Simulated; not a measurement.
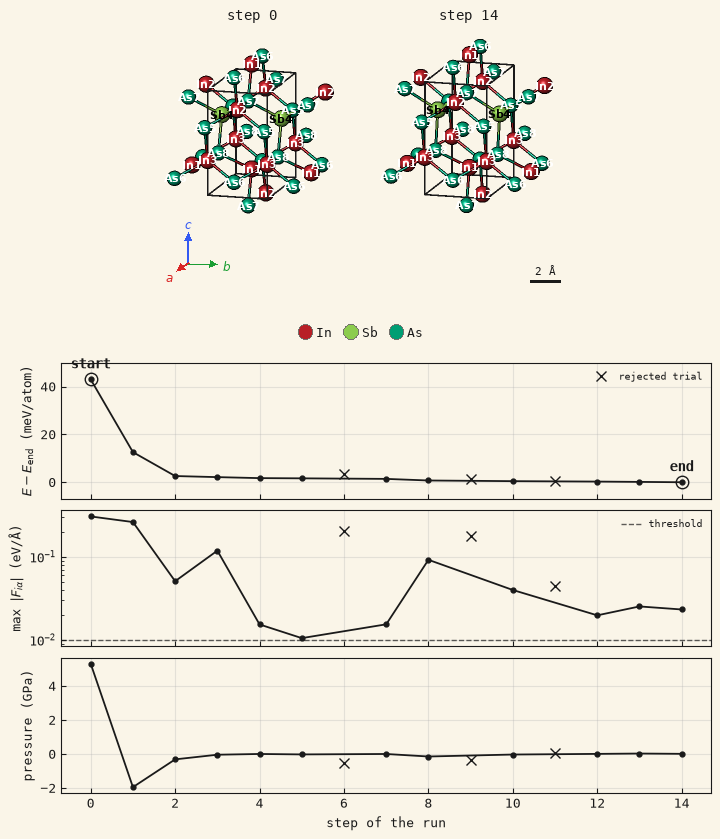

First and last geometry of a relaxation of solid In₃SbAs₄ (built on the Al3GaN4-6 type type), with the history of the run. A ball-and-stick model of the cell of the calculation, seen slightly off an axis.

Level of theory: DFT, PBEsol, plane waves, PAW. Settings: plane-wave cutoff 420 eV; k-point mesh 4 × 6 × 4; occupations fermi dirac; smearing width 0.03 eV; no spin polarisation; cell and atoms relaxed; force threshold 0.01 eV/Å; at most 120 steps.

### Read the history and describe the run.

The run was cut off at its time limit before the relaxation converged, so the last structure is only a point on the way. After 11 accepted moves (14 points after the start) the energy has fallen by 43.0 meV per atom. Largest force component: 0.31 eV/Å at the start, 0.023 eV/Å at the end. The pressure goes from 5.31 to 0.01 GPa. The line search rejected the trial steps at points 6, 9, 11 of the run, counted from 0. The atom that moves furthest relative to the cell is Sb4 (0.18 Å along +a). By element the largest moves are Sb 0.18 Å, As 0.14 Å, In 0.08 Å. The volume changes by +7.3 %, with a 6.877 → 6.601 Å (−4.0 %), b 4.267 → 4.435 Å (+3.9 %), c 7.387 → 7.945 Å (+7.6 %), β 90.0° → 90.4°. Among the contacts that change: In3–As5 2.584 → 2.742 Å, Sb4–As8 2.659 → 2.785 Å, In2–As5 2.583 → 2.707 Å, In2–As7 2.578 → 2.675 Å. Bond angles that change, for instance: As7–Sb4–As8 111.0° → 119.6°, In2–As7–Sb4 108.6° → 100.1°, In3–As8–Sb4 107.7° → 99.2°. The space group stays Pm (No. 6). Cost: 5.8 min on 4 threads of Intel(R) Xeon(R) Processor @ 2.50GHz (Skylake/Cascade Lake), on a shared host, peak memory 0.94 GiB.

| step | E − E(0), meV/atom | largest force component, eV/Å | pressure, GPa | volume, Å³/atom | note |
| --- | --- | --- | --- | --- | --- |
| 0 | 0.00 | 0.3059 | 5.31 | 27.093 |  |
| 1 | -30.41 | 0.2620 | -1.95 | 30.791 |  |
| 2 | -40.41 | 0.0508 | -0.31 | 29.716 |  |
| 3 | -40.86 | 0.1186 | -0.04 | 29.505 |  |
| 4 | -41.28 | 0.0153 | 0.00 | 29.485 |  |
| 5 | -41.37 | 0.0105 | -0.02 | 29.494 |  |
| 6 | -39.75 | 0.2049 | -0.51 | 29.457 | rejected |
| 7 | -41.60 | 0.0154 | 0.00 | 29.453 |  |
| 8 | -42.27 | 0.0920 | -0.15 | 29.350 |  |
| 9 | -41.53 | 0.1803 | -0.35 | 29.442 | rejected |
| 10 | -42.55 | 0.0398 | -0.03 | 29.212 |  |
| 11 | -42.52 | 0.0440 | 0.07 | 29.209 | rejected |
| 12 | -42.73 | 0.0197 | 0.01 | 29.191 |  |
| 13 | -42.86 | 0.0252 | 0.03 | 29.118 |  |
| 14 | -43.01 | 0.0232 | 0.01 | 29.070 |  |
